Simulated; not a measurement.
## Density-of-states calculation of KCuF3 (part 3 of 4)

The same run, continued: KCuF3 (10 atoms in the cell); DFT with r2SCAN, PAW plane waves, spin-polarised; cutoff 500 eV, 4×4×6 k-mesh, Fermi–Dirac smearing of 0.042 eV, collinear spins. The structure is a generated one, with these elements put on the sites of a known structure type; it need not be a known phase. It belongs to a series of runs on one base structure; here: another self-consistent electronic state.

Geometry of the input (Å; fractional positions):
```
4.1165  4.1165  0.0000
4.1165  -4.1165  0.0000
0.0000  0.0000  4.1165
Cu 0.0000  0.5000  0.5000
Cu 0.5000  0.0000  0.5000
F  0.0000  0.5000  0.0000
F  0.5000  0.0000  0.0000
F  0.2500  0.7500  0.5000
F  0.7500  0.2500  0.5000
F  0.2500  0.2500  0.5000
F  0.7500  0.7500  0.5000
K  0.0000  0.0000  0.0000
K  0.5000  0.5000  0.0000
```

What the program printed, continued:
```
SCF iter  42: F=-21211.889483 eV  HF=-21211.890783 eV  |F-HF|=1.30e-3  |Δ(HF+E_count)|=   8.35e-4  Δρ=1.68e-3 (↑1.48e-3 ↓1.68e-3)  dr2=4.22e-3  dr2_τ=1.45e-5  dr2_m=2.00e-3  M=-0.177 μB ∫|m|=1.549 μB  β_m=1.20  ethr=9.51e-8  ⟨swp⟩=2.5  Hψ=5130  notcnv=0  defer=171  κ⁻¹=1.6e-5(r=8)
SCF iter  43: F=-21211.889853 eV  HF=-21211.890020 eV  |F-HF|=1.67e-4  |Δ(HF+E_count)|=   7.63e-4  Δρ=1.48e-3 (↑1.29e-3 ↓1.48e-3)  dr2=2.95e-3  dr2_τ=1.12e-5  dr2_m=1.60e-3  M=-0.199 μB ∫|m|=1.546 μB  β_m=1.20  ethr=9.51e-8  ⟨swp⟩=2.0  Hψ=5138  notcnv=0  defer=169  κ⁻¹=2.3e-6(r=8)
SCF iter  44: F=-21211.891099 eV  HF=-21211.890563 eV  |F-HF|=5.36e-4  |Δ(HF+E_count)|=   5.43e-4  Δρ=1.30e-3 (↑9.94e-4 ↓1.30e-3)  dr2=1.40e-3  dr2_τ=8.14e-6  dr2_m=1.27e-3  M=-0.199 μB ∫|m|=1.545 μB  β_m=1.20  ethr=9.51e-8  ⟨swp⟩=2.0  Hψ=4999  notcnv=0  defer=169  κ⁻¹=3.4e-6(r=8)
SCF iter  45: F=-21211.889728 eV  HF=-21211.891349 eV  |F-HF|=1.62e-3  |Δ(HF+E_count)|=   7.86e-4  Δρ=1.67e-3 (↑1.45e-3 ↓1.67e-3)  dr2=4.29e-3  dr2_τ=1.38e-5  dr2_m=1.98e-3  M=-0.163 μB ∫|m|=1.550 μB  β_m=1.20  ethr=9.51e-8  ⟨swp⟩=2.0  Hψ=5043  notcnv=0  defer=169  κ⁻¹=3.8e-6(r=8)
SCF iter  46: F=-21211.890798 eV  HF=-21211.889624 eV  |F-HF|=1.17e-3  |Δ(HF+E_count)|=   1.73e-3  Δρ=1.08e-3 (↑7.57e-4 ↓1.08e-3)  dr2=5.54e-4  dr2_τ=5.16e-6  dr2_m=9.41e-4  M=-0.227 μB ∫|m|=1.536 μB  β_m=1.20  ethr=9.51e-8  ⟨swp⟩=2.5  Hψ=5142  notcnv=0  defer=169  κ⁻¹=5.3e-6(r=8)
SCF iter  47: F=-21211.892418 eV  HF=-21211.892207 eV  |F-HF|=2.12e-4  |Δ(HF+E_count)|=   2.58e-3  Δρ=1.25e-3 (↑8.67e-4 ↓1.25e-3)  dr2=1.22e-3  dr2_τ=6.73e-6  dr2_m=1.12e-3  M=-0.155 μB ∫|m|=1.550 μB  β_m=1.20  ethr=9.51e-8  ⟨swp⟩=3.0  Hψ=6010  notcnv=0  defer=163  κ⁻¹=6.4e-7(r=8)
SCF iter  48: F=-21211.890168 eV  HF=-21211.893751 eV  |F-HF|=3.58e-3  |Δ(HF+E_count)|=   1.54e-3  Δρ=1.46e-3 (↑1.46e-3 ↓1.36e-3)  dr2=5.92e-3  dr2_τ=1.11e-5  dr2_m=1.17e-3  M=-0.059 μB ∫|m|=1.575 μB  β_m=1.20  ethr=9.51e-8  ⟨swp⟩=3.0  Hψ=6504  notcnv=0  defer=143  κ⁻¹=1.6e-6(r=8)
SCF iter  49: F=-21211.893139 eV  HF=-21211.892029 eV  |F-HF|=1.11e-3  |Δ(HF+E_count)|=   1.72e-3  Δρ=7.74e-4 (↑5.60e-4 ↓7.74e-4)  dr2=3.74e-4  dr2_τ=2.69e-6  dr2_m=4.95e-4  M=-0.153 μB ∫|m|=1.558 μB  β_m=1.20  ethr=9.51e-8  ⟨swp⟩=3.0  Hψ=6084  notcnv=0  defer=137  κ⁻¹=1.7e-5(r=8)
SCF iter  50: F=-21211.894405 eV  HF=-21211.893543 eV  |F-HF|=8.62e-4  |Δ(HF+E_count)|=   1.51e-3  Δρ=4.23e-4 (↑4.23e-4 ↓3.89e-4)  dr2=2.48e-4  dr2_τ=1.06e-6  dr2_m=1.65e-4  M=-0.098 μB ∫|m|=1.575 μB  β_m=1.20  ethr=9.51e-8  ⟨swp⟩=3.0  Hψ=5724  notcnv=0  defer=121  κ⁻¹=1.1e-5(r=8)
SCF iter  51: F=-21211.894760 eV  HF=-21211.894463 eV  |F-HF|=2.97e-4  |Δ(HF+E_count)|=   9.20e-4  Δρ=5.03e-4 (↑5.03e-4 ↓3.56e-4)  dr2=4.48e-4  dr2_τ=1.24e-6  dr2_m=1.58e-4  M=-0.058 μB ∫|m|=1.582 μB  β_m=1.20  ethr=9.51e-8  ⟨swp⟩=2.5  Hψ=5191  notcnv=0  defer=115  κ⁻¹=4.7e-5(r=8)
SCF iter  52: F=-21211.895488 eV  HF=-21211.895374 eV  |F-HF|=1.14e-4  |Δ(HF+E_count)|=   9.11e-4  Δρ=3.00e-4 (↑1.27e-4 ↓3.00e-4)  dr2=3.88e-5  dr2_τ=3.13e-7  dr2_m=4.90e-5  M=0.006 μB ∫|m|=1.586 μB  β_m=1.20  ethr=9.51e-8  ⟨swp⟩=3.0  Hψ=6509  notcnv=0  defer=94  κ⁻¹=2.1e-5(r=8)
SCF iter  53: F=-21211.895189 eV  HF=-21211.895190 eV  |F-HF|=1.04e-6  |Δ(HF+E_count)|=   1.84e-4  Δρ=4.00e-4 (↑4.00e-4 ↓7.76e-5)  dr2=1.43e-4  dr2_τ=4.20e-7  dr2_m=6.90e-5  M=-0.052 μB ∫|m|=1.573 μB  β_m=1.20  ethr=3.96e-8  ⟨swp⟩=3.0  Hψ=6433  notcnv=0  defer=86  κ⁻¹=2.7e-5(r=8)
SCF iter  54: F=-21211.895515 eV  HF=-21211.895495 eV  |F-HF|=1.99e-5  |Δ(HF+E_count)|=   3.05e-4  Δρ=5.14e-5 (↑5.14e-5 ↓3.86e-5)  dr2=1.44e-6  dr2_τ=2.84e-8  dr2_m=1.97e-6  M=-0.015 μB ∫|m|=1.578 μB  β_m=1.20  ethr=3.96e-8  ⟨swp⟩=2.8  Hψ=5432  notcnv=0  defer=78  κ⁻¹=3.4e-5(r=8)
SCF iter  55: F=-21211.895499 eV  HF=-21211.895484 eV  |F-HF|=1.52e-5  |Δ(HF+E_count)|=   1.11e-5  Δρ=1.17e-4 (↑8.66e-5 ↓1.17e-4)  dr2=1.53e-5  dr2_τ=6.87e-8  dr2_m=9.17e-6  M=-0.016 μB ∫|m|=1.578 μB  β_m=1.20  ethr=1.47e-9  ⟨swp⟩=2.3  Hψ=5133  notcnv=0  defer=78  κ⁻¹=5.7e-6(r=8)
SCF iter  56: F=-21211.895536 eV  HF=-21211.895536 eV  |F-HF|=2.95e-7  |Δ(HF+E_count)|=   5.13e-5  Δρ=2.40e-5 (↑2.40e-5 ↓2.36e-5)  dr2=2.00e-7  dr2_τ=5.97e-9  dr2_m=6.45e-7  M=-0.001 μB ∫|m|=1.579 μB  β_m=1.20  ethr=1.47e-9  ⟨swp⟩=3.0  Hψ=6688  notcnv=0  defer=78  κ⁻¹=1.0e-5(r=8)
SCF iter  57: F=-21211.895523 eV  HF=-21211.895535 eV  |F-HF|=1.17e-5  |Δ(HF+E_count)|=   6.37e-7  Δρ=8.70e-5 (↑8.70e-5 ↓3.18e-5)  dr2=1.35e-5  dr2_τ=2.27e-8  dr2_m=2.26e-6  M=0.004 μB ∫|m|=1.579 μB  β_m=1.20  ethr=2.04e-10  ⟨swp⟩=3.0  Hψ=6108  notcnv=0  defer=78  κ⁻¹=2.7e-5(r=8)
SCF iter  58: F=-21211.895535 eV  HF=-21211.895535 eV  |F-HF|=3.51e-7  |Δ(HF+E_count)|=   1.07e-7  Δρ=2.65e-5 (↑1.87e-5 ↓2.65e-5)  dr2=1.23e-6  dr2_τ=3.14e-9  dr2_m=3.80e-7  M=-0.002 μB ∫|m|=1.579 μB  β_m=1.20  ethr=2.04e-10  ⟨swp⟩=3.0  Hψ=6457  notcnv=0  defer=78  κ⁻¹=5.7e-6(r=8)
SCF iter  59: F=-21211.895535 eV  HF=-21211.895534 eV  |F-HF|=9.29e-7  |Δ(HF+E_count)|=   1.19e-6  Δρ=2.32e-5 (↑2.32e-5 ↓2.27e-5)  dr2=1.53e-8  dr2_τ=2.87e-9  dr2_m=6.65e-7  M=0.003 μB ∫|m|=1.579 μB  β_m=1.20  ethr=1.02e-10  ⟨swp⟩=11.1  Hψ=22643  notcnv=0  κ⁻¹=1.9e-6(r=8)
iter 60 did not close the SCF: its close was put off for a magnetic moment that had not settled (scf_convergence_deferred on its scf_iter line)
SCF iter  60: F=-21211.895536 eV  HF=-21211.895536 eV  |F-HF|=9.50e-9  |Δ(HF+E_count)|=   2.12e-6  Δρ=5.98e-6 (↑5.98e-6 ↓5.16e-6)  dr2=6.19e-8  dr2_τ=1.95e-10  dr2_m=2.14e-8  M=-0.000 μB ∫|m|=1.579 μB  β_m=1.20  ethr=1.56e-11  ⟨swp⟩=10.3  Hψ=22407  notcnv=0  κ⁻¹=2.4e-6(r=8)
iter 61 did not close the SCF: its close was put off for a magnetic moment that had not settled (scf_convergence_deferred on its scf_iter line)
SCF iter  61: F=-21211.895536 eV  HF=-21211.895536 eV  |F-HF|=5.91e-9  |Δ(HF+E_count)|=   1.60e-8  Δρ=4.50e-6 (↑4.38e-6 ↓4.50e-6)  dr2=4.77e-8  dr2_τ=1.34e-10  dr2_m=1.41e-8  M=0.000 μB ∫|m|=1.579 μB  β_m=1.20  ethr=1.56e-11  ⟨swp⟩=5.2  Hψ=17519  notcnv=0  κ⁻¹=3.0e-6(r=8)
iter 62 did not close the SCF: its close was put off for a magnetic moment that had not settled (scf_convergence_deferred on its scf_iter line)
SCF iter  62: F=-21211.895536 eV  HF=-21211.895536 eV  |F-HF|=2.77e-8  |Δ(HF+E_count)|=   1.85e-8  Δρ=3.87e-6 (↑2.68e-6 ↓3.87e-6)  dr2=6.66e-9  dr2_τ=7.44e-11  dr2_m=1.25e-8  M=0.001 μB ∫|m|=1.579 μB  β_m=1.20  ethr=1.56e-11  ⟨swp⟩=4.8  Hψ=15532  notcnv=0  κ⁻¹=2.3e-6(r=8)
SCF iter  63: F=-21211.895536 eV  HF=-21211.895536 eV  |F-HF|=1.13e-9  |Δ(HF+E_count)|=   6.92e-8  Δρ=5.63e-7 (↑4.98e-7 ↓5.63e-7)  dr2=1.06e-9  dr2_τ=5.19e-12  dr2_m=1.87e-10  M=0.000 μB ∫|m|=1.579 μB  ethr=6.80e-12  ⟨swp⟩=4.8  Hψ=17112  notcnv=0
SCF 1 converged in 63 iterations: F = -21211.895536 eV  dr2 = 1.06e-9
  greatest PAW one-centre occupation: 1.000 electrons in one spin orbital (limit 2), on the Cu atom at site 1 (counted from 0), in its partial waves of l = 0
```

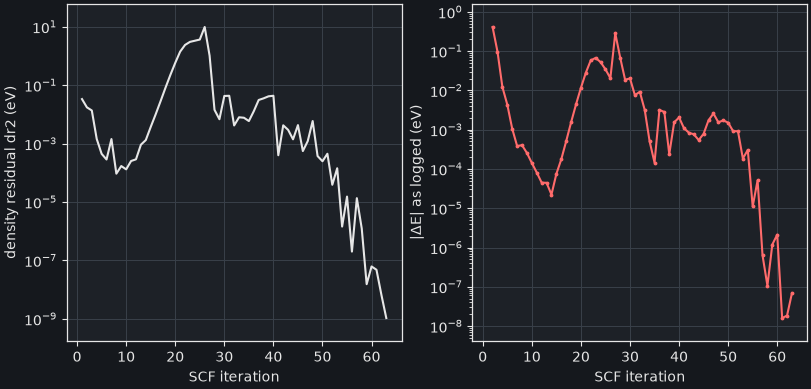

Fig. 1: Convergence of the self-consistent field: density residual dr2 and size of the energy change against the SCF iteration. The residual falls unevenly and jumps up by a factor of two or more 21 times on the way down.

```
this state was not tested for a lower state beside it, because the mixer in use, unlike msr1, does not test its closes by its own steps (another_mixer; see scf.mixing.algorithm and scf.lower_state_search)
SCF converged after 63 iterations
Magnetization: 0.0000 μB (49.0000 up, 49.0000 down)
Absolute magnetization: 1.5745 μB (∫|ρ↑−ρ↓|, with the PAW one-centre terms)
Spin contamination: 0.6264 ħ² per cell (⟨S²⟩ above its minimum at these occupations)
Per-site moments (μB) at R_I (Å): [(0.6448517257847785, 0.84902626875), (-0.6448390605219502, 0.84902626875), (0.0712903339815375, 0.84902626875), (-0.0712897412089851, 0.84902626875), (1.743444083883223e-6, 0.84902626875), (1.7434440837681342e-6, 0.84902626875), (1.74344408387832e-6, 0.84902626875), (1.7434440840383741e-6, 0.84902626875), (-2.0615930290904468e-8, 1.2007044640772744), (-2.0615930248370007e-8, 1.2007044640772744)]
Free energy (F): -21211.895536 eV
Harris-Foulkes:  -21211.895536 eV  (|F-HF|=1.13e-9)
Internal energy: -21211.869143 eV  (E = F + TS)
E sigma→0 (E₀):  -21211.882340 eV
Entropy (-TS):   -0.026393 eV (-2.639 meV/atom)
Fermi energy:    5.121144 eV
--- Per-component energies (eV) ---
  E_band       = -1565.806529
  E_kinetic    = 2340.291891
  E_local      = -16125.537177  (includes V_loc(G=0)·N_el)
  E_nonlocal   = 1258.546330
  E_hartree    = 6813.602467
  E_xc         = -906.645868
  E_vxc        = -1311.255509  (∫ρ·V_xc dr)
  E_paw        = -6148.647366  (= ΣΔE_a)
  E_vpaw       = -1445.170368  (= ΣTr[D̂ρ^β])
  E_aug_tail   = 0.006100  (compensation charges beyond the density's cutoff)
  E_vtau       = 90.108450  (kinetic-family band-sum trace: ∫τ·v_τ [+ j·A + Jᵃ·Aᵃ] dr)
  E_ewald      = -8442.302585
  E_core_change = -1.182935  (= ΣΔE_core)
  E_smearing   = -0.026393  (= −TS)
  E_closure    = 0.000000  (closes the sum)
  Σ components = -21211.895536   (vs F -21211.895536, Δ=0.00e0)
--- Forces (eV/Å), atoms counted from 1 ---
  atom   1  Cu     0.00000000    -0.00000000     0.00000000
  atom   2  Cu     0.00000000    -0.00000000     0.00000000
  atom   3  F      0.00000000     0.00000000     0.00000000
  atom   4  F      0.00000000    -0.00000000     0.00000000
  atom   5  F     -0.00000173    -0.00000000     0.00000000
  atom   6  F      0.00000173     0.00000000     0.00000000
  atom   7  F     -0.00000000    -0.00000173     0.00000000
  atom   8  F      0.00000000     0.00000173     0.00000000
  atom   9  K      0.00000000     0.00000000     0.00000000
  atom  10  K      0.00000000    -0.00000000     0.00000000
  max |Σ_I F_I| component: 6.62e-24 eV/Å
--- Stress (GPa, compression-positive) ---
       -5.887819      -0.000000       0.000000
        0.000000      -5.887819       0.000000
        0.000000       0.000000      -5.798837
  P = ⅓ Tr σ = -5.8582 GPa (-58.582 kbar)
--- Band table (eV; the first three rows and the last of 48) ---
  k-point 0 ↑: bands = ["-111.6410", "-110.5277", "-67.5003", "-67.4321", "-67.4321", "-66.3941", "-66.3941", "-66.3268", "-24.3058", "-24.2766", "-18.8924", "-18.5696", "-18.5108", "-18.5108", "-18.3786", "-18.3483", "-7.0809", "-7.0809", "-7.0184", "-7.0180", "-7.0180", "-6.9500", "-1.4061", "-0.4739", "-0.1889", "-0.1603", "-0.1603", "-0.0628", "0.3221", "0.8945", "0.8945", "1.3757", "1.3757", "1.6318", "1.6359", "1.6359", "1.8341", "1.8341", "1.8391", "2.1460", "2.5181", "2.6445", "2.6445", "2.6470", "3.0619", "3.3071", "3.3071", "3.4644", "4.3538", "5.5038", "8.8165", "12.8625", "13.1554", "13.1565", "14.4629", "14.4698", "14.7425", "14.7425", "15.5929", "15.5929"]
  k-point 1 ↑: bands = ["-111.6410", "-110.5277", "-67.5003", "-67.4321", "-67.4321", "-66.3941", "-66.3941", "-66.3268", "-24.3016", "-24.2745", "-18.8647", "-18.5623", "-18.5081", "-18.5081", "-18.3773", "-18.3657", "-7.0983", "-7.0983", "-7.0205", "-7.0090", "-7.0090", "-7.0017", "-1.5019", "-0.4726", "-0.4387", "-0.1322", "-0.1322", "0.0133", "0.0718", "0.6216", "0.6216", "1.4695", "1.4695", "1.4995", "1.5858", "1.6896", "1.6896", "1.7602", "1.7602", "2.1496", "2.6493", "2.8285", "2.8285", "3.0086", "3.0623", "3.3556", "3.3556", "3.4718", "4.7424", "5.5040", "9.3002", "12.9178", "13.3627", "13.3656", "14.1367", "14.1367", "14.6467", "14.7915", "15.5892", "15.5892"]
  k-point 2 ↑: bands = ["-111.6410", "-110.5277", "-67.5004", "-67.4321", "-67.4321", "-66.3941", "-66.3941", "-66.3269", "-24.2931", "-24.2703", "-18.7982", "-18.5618", "-18.5025", "-18.5025", "-18.3972", "-18.3748", "-7.1330", "-7.1330", "-7.1021", "-7.0247", "-6.9910", "-6.9910", "-1.7528", "-0.8562", "-0.4699", "-0.2084", "-0.0631", "-0.0631", "0.1618", "0.3372", "0.3372", "1.0898", "1.1584", "1.1584", "1.4963", "1.7023", "1.7023", "2.0368", "2.0368", "2.1569", "2.6540", "3.0632", "3.0751", "3.0751", "3.4737", "3.4737", "3.4873", "3.6086", "5.3988", "5.5044", "10.5138", "13.0513", "13.3005", "13.4154", "13.4154", "13.8086", "15.4503", "15.5748", "15.5790", "15.5790"]
```

Cost: the run behind this (10 atoms in its input) took 4.4 min (wall time) on 2 threads of Arm Neoverse V1. The command was `dft run input.yaml --threads 2 --pin off --max-ram 5120MiB --backend cpu --events-out ev --progress --plain --runs-dir out`. The host was shared, so the time is rough. The program was a development build.
